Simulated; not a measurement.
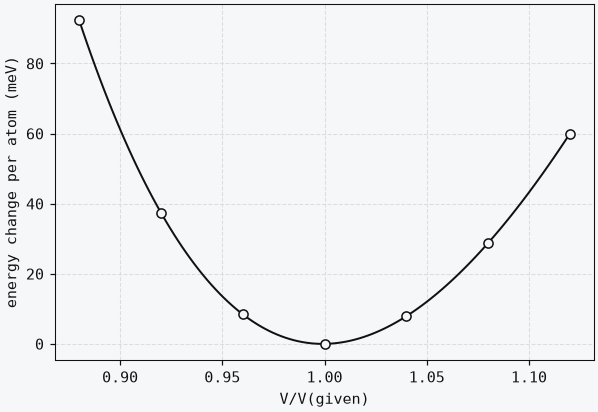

The figure shows the energy change per atom against V/V(given).

Calculation: plane-wave DFT, scalar-relativistic PAW made under PBE with cores redone for the functional, no dispersion; the given relaxed cell is scaled uniformly, energy at zero smearing counts from the unscaled cell, pressure at the given Fermi-Dirac smearing is positive in compression. Level: PBE, no spin polarisation.

**For which of these solids was it computed?**
A. Pd, Im-3m (No. 229), 15.5 Å³/atom
B. In, C2/m (No. 12), 27.5 Å³/atom
C. Sb, P6_3/mmc (No. 194), 27.4 Å³/atom

C, Sb: energy change per atom from 0.00 meV to 92.29 meV, V0 27.42 Å³/atom, B0 59.6 GPa. The others give: In, energy change per atom from 0.00 meV to 56.48 meV, V0 27.51 Å³/atom, B0 35.5 GPa; Pd, energy change per atom from 0 meV to 143 meV, V0 15.44 Å³/atom, B0 164 GPa.

Timing: 21 timed runs behind this (PBE equation of state) took 4.3 to 48 s of wall time each (median 19 s), on one thread (processor not recorded). The program was a development build.
